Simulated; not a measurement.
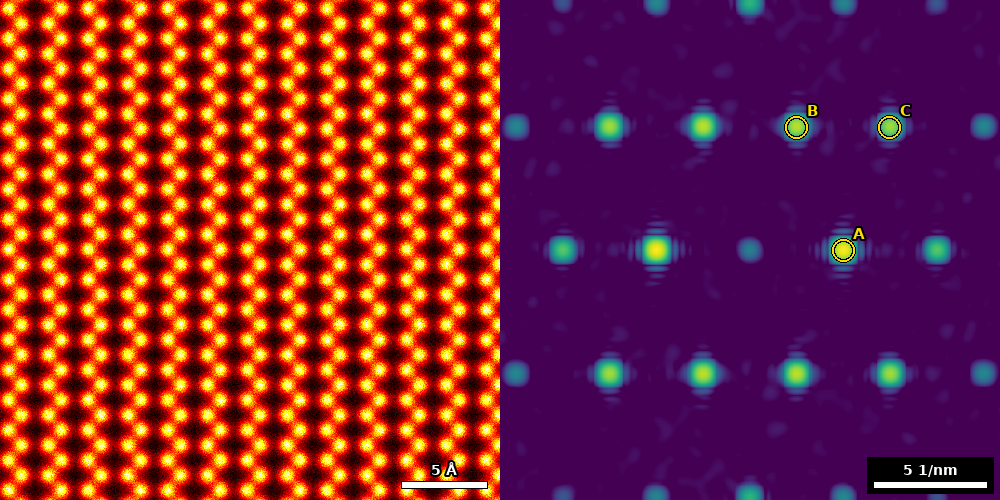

iDPC-like image of a crystal. Simulated as the projected potential of neutral atoms (B = 0.5 Å²) blurred by a 0.65 Å probe, the thin-sample limit of integrated differential phase contrast. Shot noise was added.

The right panel is the modulus of the image's Fourier transform on a logarithmic scale.

### Which lattice spacings do the marked spots stand for, and what angle do A and B enclose?

A: 2.4 Å, B: 1.7 Å, C: 1.2 Å; A and B enclose about 69°.

The crystal is Pt (P6_3/mmc, No. 194) along [201]; the spots are (0 -1 0), (1 -1 -2) and (1 -2 -2). Model: the geometry relaxed with DFT PBE, scalar-relativistic, plane waves, PAW; the starting structure was generated, so it need not be a known form of this composition.

The PBE cell relaxation behind this (2 atoms in its input) took 28 s of wall time on 2 threads (processor not recorded). The program was a development build.
